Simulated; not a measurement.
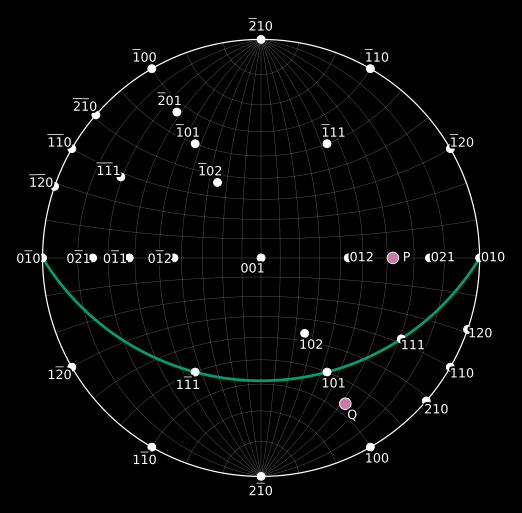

Stereographic projection of plane normals (upper hemisphere) centred on (0 0 1). Crystal: AlAs, the input geometry of an electronic-structure calculation (not necessarily at equilibrium); the starting structure was generated, so it need not be a known form of this composition. Geometry calculated from the standardised cell; symmetry tolerance 0.002 Å.

a = 4.007 Å, b = 4.007 Å, c = 6.584 Å, α = 90.00°, β = 90.00°, γ = 120.00°.

Index the poles marked P, Q.

P is (0 1 1), in four indices (0 1 −1 1), 62.2° from the centre; Q is (2 0 1), in four indices (2 0 −2 1), 75.2° from the centre.

Which zone does the coloured great circle trace?

The zone [1 0 −1]: its poles satisfy h − l = 0.

What is the angle between the normals of (0 −1 2) and (0 1 0), and what are their d_hkl = 1/|g|?

133.5°; d = 2.388 Å and 3.470 Å.

Time and hardware: the calculation behind this (4 atoms in its input) took 49 s on 2 threads of Arm Neoverse V2, with a peak memory of 0.48 GiB. The host was shared with other jobs. The program was a development build.
